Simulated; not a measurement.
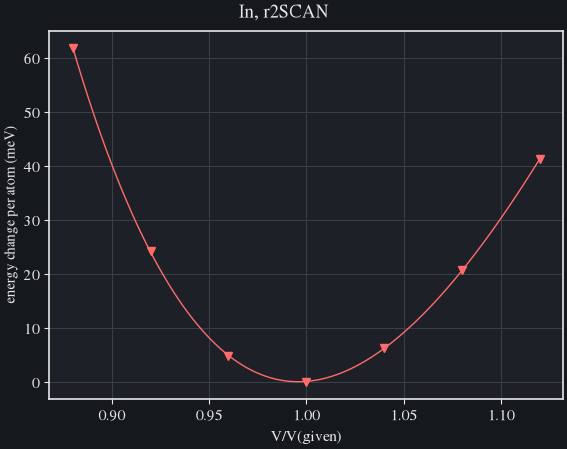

The figure shows the energy change per atom against V/V(given) for In, space group Pm-3m (No. 221).

Starting cell:
```xyz
1
Lattice="3.0437 0.0000 0.0000 0.0000 3.0437 0.0000 0.0000 0.0000 3.0437" Properties=species:S:1:pos:R:3 pbc="T T T"
In    0.0000    0.0000    0.0000
```

Calculation: plane-wave DFT, scalar-relativistic PAW made under PBE with cores redone for the functional, no dispersion; the given relaxed cell is scaled uniformly, energy at zero smearing counts from the unscaled cell, pressure at the given Fermi-Dirac smearing is positive in compression. Level: r2SCAN, no spin polarisation.

wave cutoff 500 eV; smearing width 0.1 eV; k mesh 12×12×12.

V(given) is 28.20 Å³/atom.

Q: Give the fitted equation-of-state parameters.

A: A third-order Birch–Murnaghan fit gives V0 = 28.08 Å³/atom, B0 = 39.6 GPa and B′ = 5.8.

Run times: 7 timed runs behind this (r2SCAN equation of state) took 5.7 to 8 s of wall time each (median 6.5 s), on one thread of Intel Xeon Platinum 8259CL (Skylake/Cascade Lake). The hosts were shared, so the times are rough. The program was a development build.
